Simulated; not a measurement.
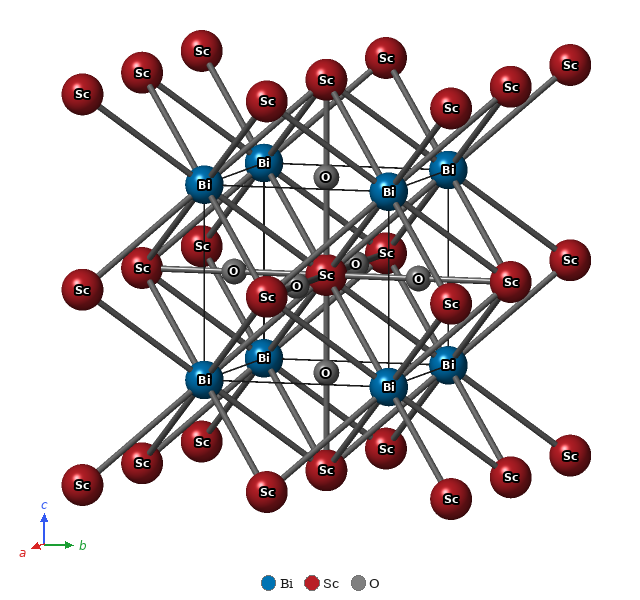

The figure gives a ball-and-stick picture of the atoms, viewed slightly off an axis. Thin lines show the unit cell, with boundary atoms drawn in all their periodic places. Bonded atoms from the next cells complete the picture.

ScBiO$_{3}$, a = 3.998 Å, b = 3.998 Å, c = 4.059 Å, α = 90.00°, β = 90.00°, γ = 90.00°. Strictly the space group is P4/mmm (No. 123, within 0.01 Å). It is a distorted form of a primitive cubic structure, space group Pm-3m (No. 221) within 0.25 Å: cubic perovskite. The cell started as a structure type filled with these elements by a generator (whether the compound takes this form wasn't checked). The cell was then strained or its atoms displaced on purpose. An electronic-structure calculation with the program was run on it.

This one geometry was computed with an electronic-structure code (DFT, plane waves, PAW) at three levels of theory: HSE06, r2SCAN and PBE. It was relaxed with r2SCAN and then strained.

Q: Which level gives the highest pressure at this volume, and what does that say about its equilibrium volume?

A: Highest: PBE (6.3 GPa), which points to the largest equilibrium volume. Lowest, with the smallest volume: HSE06 (0.9 GPa). Levels within 0.5 GPa of each other can't be told apart.

Q: How does the band gap change with the level of theory?

A: PBE: a gap of 0.73 eV, indirect; r2SCAN: a gap of 1.08 eV, indirect; HSE06: a gap of 1.68 eV, indirect.

Q: Collect the results in a table.

A:
| level | cutoff (eV) | k-mesh of the run's cell | gap (eV) | pressure (GPa) |
| --- | --- | --- | --- | --- |
| HSE06 | 420 | 4×4×4 | 1.68 | 0.9 |
| r2SCAN | 500 | 6×6×6 | 1.08 | 2.6 |
| PBE | 420 | 6×6×6 | 0.73 | 6.3 |

Gaps are taken on the k-mesh, the band path or extra points of each run.

Wall-clock times with 5 atoms in the input: PBE single point, 2.7 s; r2SCAN single point, 6.5 s; HSE06 single point, 56 s. They ran on 2 threads (processor not recorded). Each time covers all that its run computed. The program was a development build.
